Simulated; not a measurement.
System: rocksalt CsH, space group Fm-3m (No. 225), 2 atoms in the primitive cell, relaxed with r2SCAN; unstrained, cubic a = 6.379 Å. The cell is strained along z with the other two lengths held; symmetry fixes the atoms. Points keep the names of the unstrained cell; those that the strain makes unlike carry their directions on the cubic axes x, y, z. Computed with an electronic-structure code: PBE, built-in PAW set, no spin polarisation, no spin-orbit coupling, 8×8×8 k mesh, 420 eV cutoff.

At 0 % the lowest conduction levels at the points plotted lie 2.33 eV (L), 3.21 eV (X [001]), 3.21 eV (X [100]/[010]) and 5.24 eV (Γ) above the valence top at L.

Question: How does each level move from −5.86 % to +3.69 %?

Answer: L rises by 0.12 eV, X [001] rises by 0.38 eV, X [100]/[010] rises by 0.09 eV and Γ goes from 5.14 through a maximum of 5.24 eV near 0 % to 5.12 eV. Unstrained, the X points are equivalent. At −5.86 % the lowest conduction level is 2.96 eV at X [001] and 3.15 eV at X [100]/[010] above the valence top, a splitting of 0.19 eV, or 33 meV for each 1 % of strain on average. The lowest is the one at L, over the whole range, so among these points the gap stays direct.

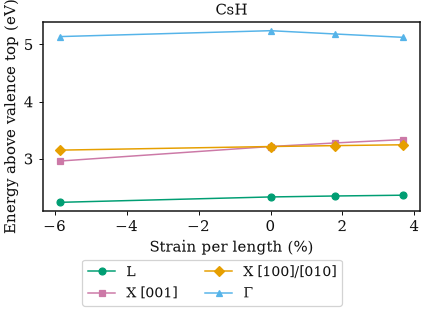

Lowest conduction level at each named k point, counted from the valence-band top at L.

| strain | L (eV) | X [001] (eV) | X [100]/[010] (eV) | Γ (eV) |
| --- | --- | --- | --- | --- |
| −5.86 % | 2.24 | 2.96 | 3.15 | 5.14 |
| 0 % | 2.33 | 3.21 | 3.21 | 5.24 |
| +1.79 % | 2.35 | 3.28 | 3.23 | 5.18 |
| +3.69 % | 2.36 | 3.34 | 3.24 | 5.12 |

Spin-orbit coupling is left out, which matters for Cs. LDA, GGA and most meta-GGA functionals understate gaps.

Time and hardware: 4 timed runs behind this (PBE single point; inputs of 2 atoms) took 0.74 to 3.4 s of wall time each, on 2 to 4 threads of Arm Neoverse N1 or Arm Neoverse V1 (where recorded). Launch command of the longest: `dft run input.yaml --threads 4 --pin off --max-ram 3686MiB --backend cpu --events-out ev --progress --plain --runs-dir out`. Some hosts were shared, and the program was a development build.
